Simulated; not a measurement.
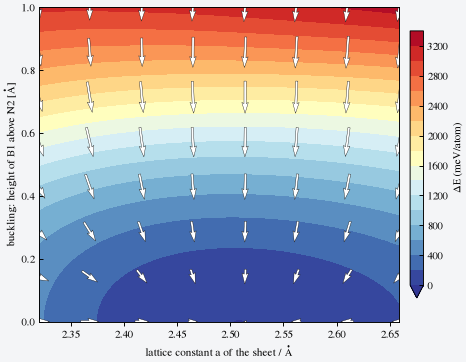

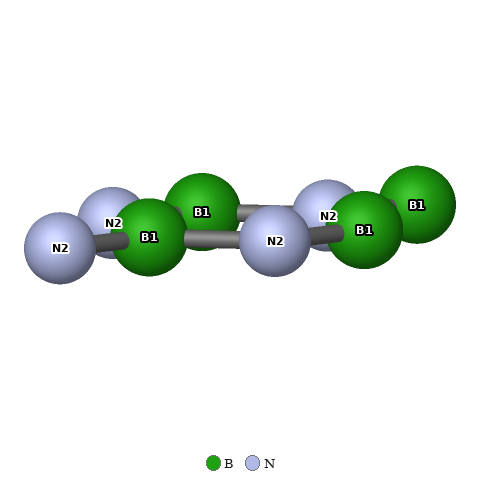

Energy landscape of a two-dimensional sheet of BN of the honeycomb type (2 atoms in the cell). The lattice constant and the buckling of a sheet are varied, nothing relaxed. Coordinates scanned: (1) lattice constant a of the sheet (both vectors scaled alike); (2) buckling: height of B1 above N2. The grid has 8 × 8 points. Points are written as (first, second). Energies are in meV/atom, from the lowest grid point. Theory: DFT PBE+D3(BJ), scalar-relativistic, plane waves, PAW. Settings: cutoff 420 eV, k-mesh 12×12×1, gaussian smearing 0.02 eV, no spin polarisation.

Drawn: filled contours, arrows along the force (downhill), their lengths compressed. Between grid points the surface is interpolated. The second picture is the structure at the lowest point.

**Summarise what can be read from the map.**

The lowest grid point is at (2.514 Å, 0.000 Å). It lies on the edge of the map, which is a mirror line here (the flat sheet). The highest grid point, (2.659 Å, 1.000 Å), lies 3279 meV/atom above the lowest.

Grid values (meV/atom):

```tsv
second ↓, first →	2.320	2.368	2.417	2.465	2.514	2.562	2.610	2.659
1.000	3047	3039	3051	3076	3116	3161	3215	3279
0.857	2581	2527	2505	2502	2518	2546	2584	2639
0.714	2055	1951	1882	1846	1833	1846	1882	1941
0.571	1474	1332	1239	1191	1180	1202	1252	1328
0.429	987	830	727	676	667	694	752	839
0.286	660	483	367	308	296	324	386	480
0.143	478	285	157	91	74	101	164	261
0.000	420	220	88	18	0	26	90	188
```

Each point was launched as `dft run input.yaml --threads 1 --pin off --max-ram 3072MiB --backend cpu --events-out ev --progress --plain --runs-dir out`. The whole map (64 points run) took 4.2 min on 1 thread of Arm Neoverse V2 (shared host).

PAW datasets: the set soft_1.
